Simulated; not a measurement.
```xyz
9
Lattice="3.5791 0.0000 0.0000 -1.7895 3.0996 0.0000 0.0000 0.0000 18.2434" Properties=species:S:1:pos:R:3 pbc="T T T"
Sn    0.0000    0.0000    0.0000
Sn    1.7896    1.0332    6.0811
Sn    0.0000    2.0664   12.1623
S     0.0000    2.0664    1.6018
S     0.0000    0.0000    7.6829
S     1.7896    1.0332   13.7641
S     0.0000    0.0000    4.4793
S     1.7896    1.0332   10.5606
S     0.0000    2.0664   16.6417
```

Space group R3m; started from the 3R (MoS2) bulk prototype, which need not be the ambient phase; not relaxed (largest force 0.3 eV/Å).

Computed with DFT, HSE06, plane waves, PAW.

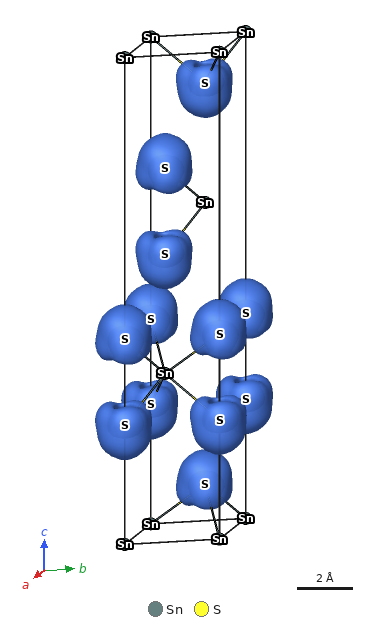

SnS2. Isosurface of the electron localisation function at 0.8 (blue), seen slightly off an axis. Only the valence region is drawn (cores and ρ < 0.01 e/Å³ removed). Sticks mark near contacts.

In a PAW calculation such maps are meaningful between the atoms, not at the nuclei.

Describe the localisation domains.

Answer. The surface consists of six regions wrapped around S (the valence shell of each), counted in one cell of 9 atoms. Any copies at cell faces, edges or corners count once. Along the contacts the grid gives the following. Sn–S (2.61 Å): the ELF peaks at about 0.90 in the valence shell of S, 0.8 Å from its nucleus, and is about 0.60 at the midpoint.

Does the calculation give a band gap?

Answer. It is gapped, with a Kohn–Sham gap of 1.5 eV on the k-point mesh (the band edges may lie off the mesh, which would make the gap smaller).

Timing: the HSE06 single point behind this (3 atoms in its input) took 15 s on 4 threads (processor not recorded). Launch command: `dft run input.yaml --threads 4 --pin off --max-ram 3686MiB --backend cpu --events-out ev --progress --plain --runs-dir out`. The program was a development build.
